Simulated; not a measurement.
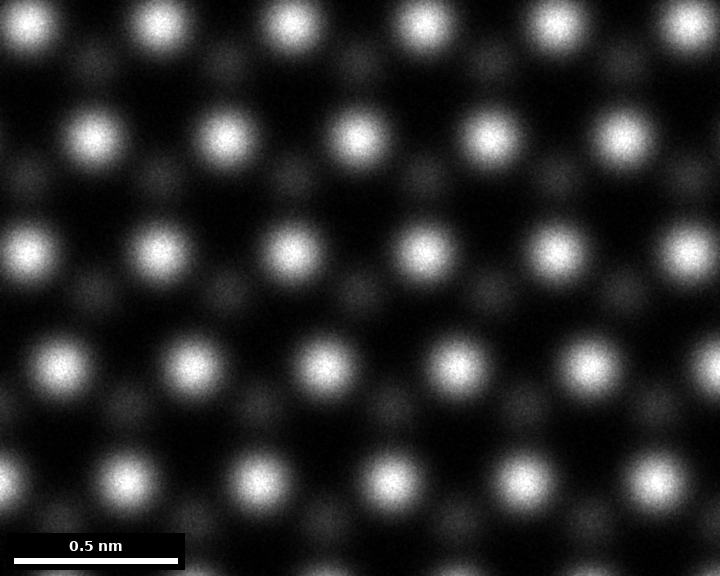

HAADF-like image of ThAs (P-6m2, No. 187) along [001]. The image is simulated as a sum over atoms of Z^1.7, blurred by a 1.30 Å probe (no channelling). Shot noise was added.

One planar defect was built into the perfect crystal by geometry alone, without relaxation. Host structure: the geometry given to an electronic-structure calculation, possibly off equilibrium; the starting structure was generated, so it need not be a known form of this composition.

**Find the planar defect and say what kind it is.**

A planar fault (a stacking fault or antiphase boundary) runs horizontally about 10 Å below the top edge. The part above it is shifted along the boundary by 1/4 of the 4.04 Å repeat of the rows (1.0 Å to the right, the same as 3.0 Å to the left); both parts keep the same orientation.
